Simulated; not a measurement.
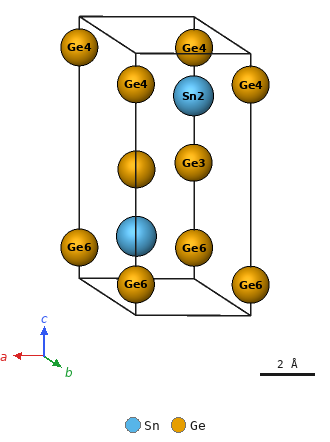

The input geometry (spheres-only view of the cell of the calculation, seen at an oblique angle; atoms are numbered from 1 in the order of the input). An atom can appear more than once, as a periodic image.

## Band-structure calculation of SnGe$_{2}$

- system: SnGe$_{2}$ (6 atoms in the cell)
- method: DFT PBE, scalar-relativistic, plane waves, PAW, no spin polarisation

The structure was made by a generator, so it may or may not be a known phase. Figures and captions count atoms from 1; the log counts them from 0 in places.

## Input
```yaml
crystal:
  lattice:
    - [4.2927116019, 0.0, 0.0]
    - [-2.1463558009, 3.7175972984, 0.0]
    - [0.0, 0.0, 10.5483878]
  atoms:
    - { symbol: Sn, position: [0.6666666667, 0.3333333333, 0.208051] }
    - { symbol: Sn, position: [0.3333333333, 0.6666666667, 0.791949] }
    - { symbol: Ge, position: [0.3333333333, 0.6666666667, 0.536403] }
    - { symbol: Ge, position: [0.0, 0.0, 0.882099] }
    - { symbol: Ge, position: [0.6666666667, 0.3333333333, 0.463597] }
    - { symbol: Ge, position: [0.0, 0.0, 0.117901] }
basis:
  ecutwfc: 420
kpoints:
  mp_grid: { grid: [12, 12, 4] }
  band_path:
    path:
      - [[0.0, 0.0, 0.0], [0.5, 0.0, 0.0], [0.33333333, 0.33333333, 0.0], [0.0, 0.0, 0.0], [0.0, 0.0, 0.5], [0.5, 0.0, 0.5], [0.33333333, 0.33333333, 0.5], [0.0, 0.0, 0.5]]
      - [[0.5, 0.0, 0.5], [0.5, 0.0, 0.0]]
      - [[0.33333333, 0.33333333, 0.5], [0.33333333, 0.33333333, 0.0]]
    npoints: 14
hamiltonian:
  xc: pbe
scf:
  occupations: { method: gaussian, width: 0.1 }
  n_extra_bands: 15
output:
  forces: true
  stress: true
  eigenvalues: true
  populations: true
  dos: { projected: true, de: 0.02, nscf_kmesh: { grid: [15, 15, 5] } }
  bader: true
  write_density: true
  write_potential: true
  elf: true
  volumetric_format: npy
```

Command:
```bash
dft run input.yaml --threads 4 --pin off --max-ram 8192MiB --backend cpu --events-out ev --progress --plain --runs-dir out
```

## What the program printed
```
scf.n_extra_bands = 15 over 42 filled bands (N_el = 84.0): the run solves 57 bands
Engine: dft, x86_64-unknown-linux-gnu
Pseudopotentials: kind: paw
Pseudopotential: Sn, paw, valence charge 14, recommended cutoff 420 eV (normal), Sn.paw
Pseudopotential: Ge, paw, valence charge 14, recommended cutoff 420 eV (normal), Ge.paw
Functional definition: PBE
  parameter kappa = 0.804
  parameter beta = 0.06672455060314922
  exchange = pbe_x(kappa = kappa, mu = beta*pi^2/3)
  correlation = pbe_c(beta = beta)
Crystal: 6 atoms, lattice volume = 168.337 Å³
Basis set: ecut = 420 eV, 3245 PW (Γ), exchange–correlation on 60×60×144 points (8 copies of the dense FFT grid, shifted against one another)
Bands: 57, of which v1, the nominal top of the filled ones, is band 42 counted from 1 (41 counted from 0)
Symmetry: 12 space group operations
Space group: P-3m1 (ITA 164), of the structure as read, at distance tolerance 5.5e-5 Å
k-points: 69 of 576
Non-local potential: Sn, projectors of the file, l = 0: 2, l = 1: 2, l = 2: 2, l = 3: 2
Non-local potential: Ge, projectors of the file, l = 0: 2, l = 1: 2, l = 2: 3, l = 3: 1
PAW form: soft (Blöchl's): semilocal exchange-correlation on the pseudo side does not see the compensation charge
PAW one-centre angular grid: Sn, 590 points (default); XC on 64 Gauss nodes
PAW one-centre angular grid: Ge, 590 points (default); XC on 64 Gauss nodes
Initial density: superposition of atomic densities (neutral atoms: chi_scale 0, normalization atom), corrected by the library's trained network
Initial wavefunctions: pseudopotential atomic-orbital guess
Functional: x = pbe(κ = 0.804, μ = 0.2195149727645171), c = pbe(β = 0.06672455060314922)
SCF iter   1: F=—  HF=-29228.070644 eV  |F-HF|=—  |Δ(HF+E_count)|=         —  Δρ=1.62e-3  dr2=1.55e-2  ethr=1.77e-3  ⟨swp⟩=6.5  Hψ=15826  notcnv=0  defer=128
preconditioner: auto → LDOS  [metal: Δε(μ)=0.075 eV  Ē_g=22.807 eV  σ=0.100 eV  W_gap=0.40  n_scr=38 (ndim 8)  ℏωp=26.2 eV  f_vac=0.098  D(μ)=0.57/eV (n_scr^D=2)  β→1.0]
SCF iter   2: F=—  HF=-29228.075787 eV  |F-HF|=—  |Δ(HF+E_count)|=   5.14e-3  Δρ=2.14e-3  dr2=4.62e-2  ethr=1.84e-5  ⟨swp⟩=2.0  Hψ=7329  notcnv=0  defer=563
SCF iter   3: F=—  HF=-29228.066400 eV  |F-HF|=—  |Δ(HF+E_count)|=   9.39e-3  Δρ=4.68e-4  dr2=2.99e-3  ethr=1.84e-5  ⟨swp⟩=2.0  Hψ=5916  notcnv=0  defer=563
SCF iter   4: F=—  HF=-29228.065967 eV  |F-HF|=—  |Δ(HF+E_count)|=   4.33e-4  Δρ=1.04e-4  dr2=4.43e-5  ethr=3.56e-6  ⟨swp⟩=2.0  Hψ=3746  notcnv=0  defer=563
SCF iter   5: F=—  HF=-29228.065858 eV  |F-HF|=—  |Δ(HF+E_count)|=   1.09e-4  Δρ=2.03e-5  dr2=6.37e-7  ethr=5.27e-8  ⟨swp⟩=2.0  Hψ=5303  notcnv=0  defer=298
SCF iter   6: F=-29228.065859 eV  HF=-29228.065859 eV  |F-HF|=1.22e-7  |Δ(HF+E_count)|=   9.21e-7  Δρ=7.91e-6  dr2=9.51e-8  ethr=1.19e-10  ⟨swp⟩=16.0  Hψ=30305  notcnv=0
SCF 1 converged in 6 iterations: F = -29228.065859 eV  dr2 = 9.51e-8
  greatest PAW one-centre occupation: 0.998 electrons in one spin orbital (limit 2), on the Ge atom at site 4 (counted from 0), in its partial waves of l = 2
```

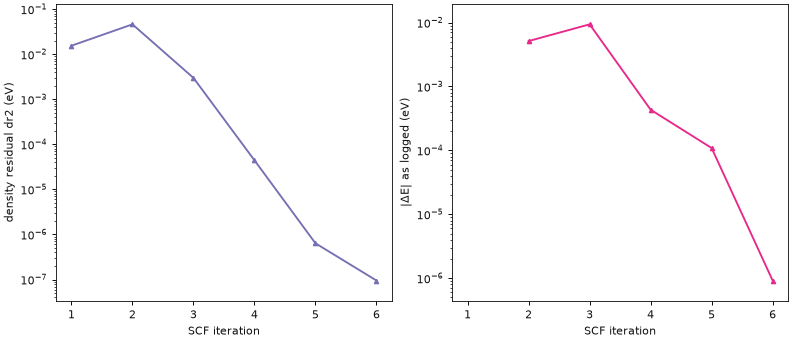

Convergence of the self-consistent field: density residual dr2 and size of the energy change against the SCF iteration. The residual comes down, with one marked jump up, by a factor of about 3, at step 2.

```
NSCF: frozen V_eff on 129 k-points
NSCF: frozen V_eff on 119 k-points
SCF converged after 6 iterations
Free energy (F): -29228.065859 eV
Harris-Foulkes:  -29228.065859 eV  (|F-HF|=1.22e-7)
Internal energy: -29228.062862 eV  (E = F + TS)
E sigma→0 (E₀):  -29228.064361 eV
Entropy (-TS):   -0.002997 eV (-0.499 meV/atom)
Fermi energy:    7.542627 eV
--- Per-component energies (eV) ---
  E_band       = -902.862087
  E_kinetic    = 815.899619
  E_local      = -12553.783880  (includes V_loc(G=0)·N_el)
  E_nonlocal   = 1606.649269
  E_hartree    = 5818.901854
  E_xc         = -1064.075996
  E_vxc        = -446.336454  (∫ρ·V_xc dr)
  E_paw        = -16352.972444  (= ΣΔE_a)
  E_vpaw       = -1963.101471  (= ΣTr[D̂ρ^β])
  E_aug_tail   = 0.001065  (compensation charges beyond the density's cutoff)
  E_ewald      = -7498.682349
  E_smearing   = -0.002997  (= −TS)
  E_closure    = -0.000000  (closes the sum)
  Σ components = -29228.065859   (vs F -29228.065859, Δ=0.00e0)
--- Forces (eV/Å), atoms counted from 1 ---
  atom   1  Sn     0.00000000    -0.00000000    -0.00424872
  atom   2  Sn    -0.00000000     0.00000000     0.00424872
  atom   3  Ge     0.00000000    -0.00000000     0.00586474
  atom   4  Ge     0.00000000    -0.00000000    -0.00881382
  atom   5  Ge    -0.00000000     0.00000000    -0.00586474
  atom   6  Ge    -0.00000000     0.00000000     0.00881382
  max |Σ_I F_I| component: 2.31e-17 eV/Å
--- Stress (GPa, compression-positive) ---
       -0.008971      -0.000000       0.000000
       -0.000000      -0.008971      -0.000000
        0.000000      -0.000000       0.020085
  P = ⅓ Tr σ = 0.0007 GPa (0.007 kbar)
--- Band table (eV; the first three rows and the last of 69) ---
  k-point 0: bands = ["-17.3020", "-17.3020", "-17.2602", "-17.2602", "-17.2392", "-17.2056", "-17.1575", "-17.1575", "-17.1399", "-17.1399", "-17.0697", "-16.9983", "-16.9983", "-16.9676", "-16.9676", "-16.9539", "-16.9539", "-16.9164", "-16.9164", "-16.8653", "-13.9057", "-13.9045", "-13.9006", "-13.9006", "-13.8995", "-13.8995", "-13.8665", "-13.8665", "-13.8659", "-13.8659", "-4.0306", "-3.1888", "-2.6495", "1.7756", "2.0222", "6.1889", "6.3469", "6.3469", "6.6312", "6.6312", "7.5018", "7.7083", "7.7083", "7.7568", "7.9327", "9.8838", "9.8838", "9.9604", "11.0461", "11.0461", "11.1306", "11.1306", "12.6113", "13.8107", "14.2036", "14.4428", "14.8305"]
  k-point 1: bands = ["-17.3020", "-17.3020", "-17.2602", "-17.2602", "-17.2392", "-17.2056", "-17.1575", "-17.1575", "-17.1399", "-17.1399", "-17.0697", "-16.9983", "-16.9983", "-16.9676", "-16.9676", "-16.9539", "-16.9539", "-16.9164", "-16.9164", "-16.8653", "-13.9056", "-13.9047", "-13.9006", "-13.9006", "-13.8995", "-13.8995", "-13.8664", "-13.8664", "-13.8659", "-13.8659", "-3.9607", "-3.4366", "-2.3928", "1.0089", "3.0461", "5.5900", "6.2912", "6.2912", "6.7505", "6.7505", "7.1022", "7.5945", "7.5945", "7.9112", "8.4566", "10.0558", "10.0558", "10.1800", "10.9361", "10.9361", "11.1183", "11.1183", "12.1775", "13.6923", "14.1524", "14.7224", "15.2100"]
  k-point 2: bands = ["-17.3020", "-17.3020", "-17.2602", "-17.2602", "-17.2392", "-17.2056", "-17.1575", "-17.1575", "-17.1399", "-17.1399", "-17.0697", "-16.9983", "-16.9983", "-16.9676", "-16.9676", "-16.9539", "-16.9539", "-16.9164", "-16.9164", "-16.8653", "-13.9052", "-13.9050", "-13.9006", "-13.9006", "-13.8995", "-13.8995", "-13.8664", "-13.8664", "-13.8660", "-13.8660", "-3.7822", "-3.7239", "-2.1943", "0.6451", "4.1134", "4.5648", "6.2535", "6.2535", "6.8752", "6.8752", "7.0180", "7.4618", "7.4618", "7.9447", "8.6875", "10.2943", "10.2943", "10.7535", "10.7535", "10.8108", "11.1058", "11.1058", "11.3264", "14.0035", "14.4779", "14.4860", "15.2466"]
  k-point 68: bands = ["-17.3356", "-17.2824", "-17.2824", "-17.2227", "-17.2124", "-17.2124", "-17.1939", "-17.1561", "-17.1561", "-17.1035", "-17.0702", "-16.9975", "-16.9975", "-16.9668", "-16.9668", "-16.9517", "-16.9517", "-16.9145", "-16.9145", "-16.8659", "-13.9142", "-13.9113", "-13.8893", "-13.8893", "-13.8882", "-13.8882", "-13.8698", "-13.8689", "-13.8677", "-13.8677", "-1.8678", "-1.4130", "-1.4130", "0.1035", "0.5405", "0.5405", "3.8737", "4.1071", "4.1071", "4.9486", "5.1495", "5.1495", "10.0311", "10.0856", "10.0856", "10.7147", "10.9337", "10.9337", "12.3506", "12.3506", "12.9738", "12.9738", "13.4826", "13.4962", "14.6883", "15.0146", "15.0146"]
--- Löwdin populations: 6 sites ---
  site symbol       q [e]
     0     Sn     13.7112
     1     Sn     13.7112
     2     Ge     14.0409
     3     Ge     14.1850
     4     Ge     14.0409
     5     Ge     14.1850
  spilling = 0.001499 (of n_electrons = 84.000000)
--- Bader charges: 6 sites ---
  site symbol  charge [e]  shift [e]
     0     Sn      0.3088     0.0002
     1     Sn      0.3088     0.0002
     2     Ge     -0.0668     0.0000
     3     Ge     -0.2420     0.0002
     4     Ge     -0.0668     0.0000
     5     Ge     -0.2420     0.0002
  estimated error of the sums over rays = 3.3e-4 e
```

## File bader_charges.tsv
```
# site	symbol	x_ang	y_ang	z_ang	partial_charge_e	electrons	volume_ang3	relative_density_drop	shared_charge_e	partial_wave_shift_e
# quadrature_error_electrons = 3.3e-4
0	Sn	2.1464	1.2392	2.1946	0.30883	49.69117	29.91	-	0.30883	0.00020
1	Sn	0.0000	2.4784	8.3538	0.30882	49.69118	29.91	-	0.30882	0.00020
2	Ge	0.0000	2.4784	5.6582	-0.06681	32.06681	27.38	-	-0.06681	0.00001
3	Ge	0.0000	0.0000	9.3047	-0.24202	32.24202	26.88	-	-0.24202	0.00019
4	Ge	2.1464	1.2392	4.8902	-0.06681	32.06681	27.38	-	-0.06681	0.00001
5	Ge	0.0000	0.0000	1.2437	-0.24202	32.24202	26.88	-	-0.24202	0.00019
```

## File populations.tsv
```
# site	symbol	l	j	q
# orbitals = lowdin
# n_electrons = 84.000000
# spilling = 0.001499
0	Sn	0_5S	-	1.352299
0	Sn	1_5P	-	2.370333
0	Sn	2_4D	-	9.988573
1	Sn	0_5S	-	1.352299
1	Sn	1_5P	-	2.370333
1	Sn	2_4D	-	9.988573
2	Ge	0_4S	-	1.447128
2	Ge	1_4P	-	2.596061
2	Ge	2_3D	-	9.997673
3	Ge	0_4S	-	1.402802
3	Ge	1_4P	-	2.785069
3	Ge	2_3D	-	9.997099
4	Ge	0_4S	-	1.447128
4	Ge	1_4P	-	2.596061
4	Ge	2_3D	-	9.997673
5	Ge	0_4S	-	1.402802
5	Ge	1_4P	-	2.785069
5	Ge	2_3D	-	9.997099
```

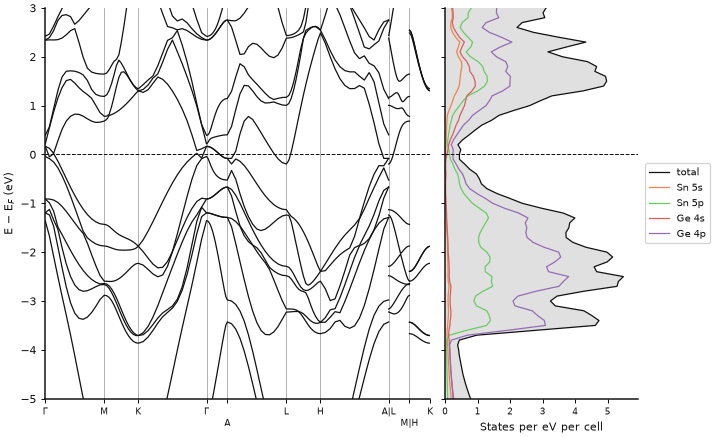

Band structure along Γ–M–K–Γ–A–L–H–A|L–M|H–K and density of states (projected on Löwdin-orthogonalised atomic shells), with energies from the Fermi level. Bands cross the Fermi level: a metal at this level of theory.

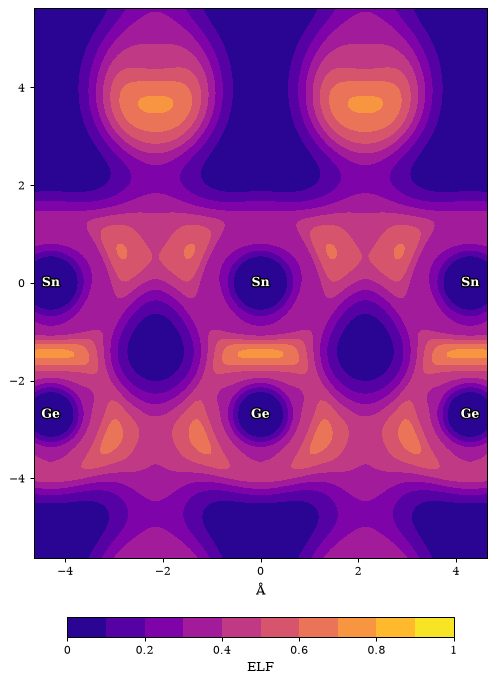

ELF on the (010) plane of the conventional cell. Atoms in the plane: Sn and Ge. Sn–Ge (2.70 Å): the ELF peaks at about 0.75 between the atoms (a shared electron pair). The plotted fields are those of the smooth pseudo-waves, so they aren't physical inside the PAW spheres.

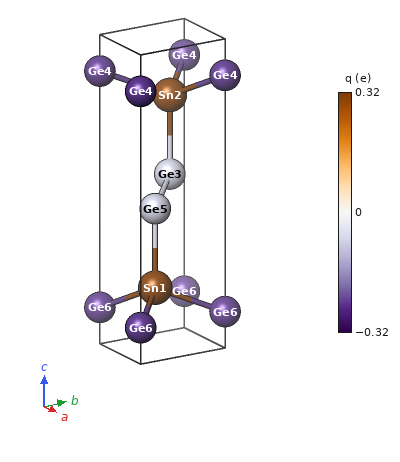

Bader charges, as the colour of each atom (ball-and-stick view of the cell of the calculation, seen slightly off an axis; atoms are numbered from 1 in the order of the input). By element: Sn +0.31 and Ge −0.24 to −0.07 e.

## Key numbers

```csv
quantity,value
outcome,converged
space group (tolerance 0.01 Å),P-3m1 (164)
electrons treated,84
free energy,−29228.0659 eV
Fermi energy,7.543 eV
gap on the k-point mesh,none (metallic)
pressure,0.00 GPa
largest force (length of the vector),0.009 eV/Å
hardware,"4 threads of Intel Xeon @ 2.50GHz (Skylake/Cascade Lake), 176 GiB of memory available, shared host"
wall time,64 s (CPU time 4 min)
peak memory,1.2 GiB
```
